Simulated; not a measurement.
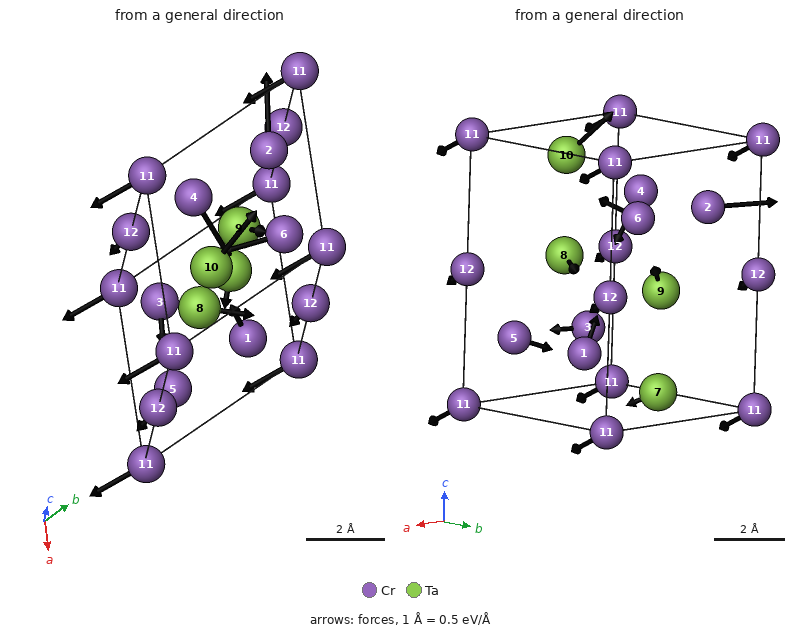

The figure gives a spheres-only picture of the atoms, viewed from two general directions. Lines trace the edges of the simulation cell. The arrows are the computed forces on the atoms.

System: TaCr2. The numbers come from DFT, PAW plane waves, PBE, using E_cut = 420 eV, a 4×4×3 mesh of k-points, Fermi-Dirac smearing of 0.1 eV, no spin polarisation (a spin-restricted run, not always the ground state).

Q: Are the atoms in equilibrium?

A: No. The atoms still feel forces of up to about 0.85 eV/Å, far above a usual threshold of 0.01 to 0.03 eV/Å.

The model is a known structure type with the cell strained and the atoms shaken on purpose; its atoms and cell weren't optimised. The program was used for an electronic-structure calculation on it.

Run time: the run behind this (12 atoms in its input) took 4.2 min of wall time on 2 threads (processor not recorded). The program was a development build.
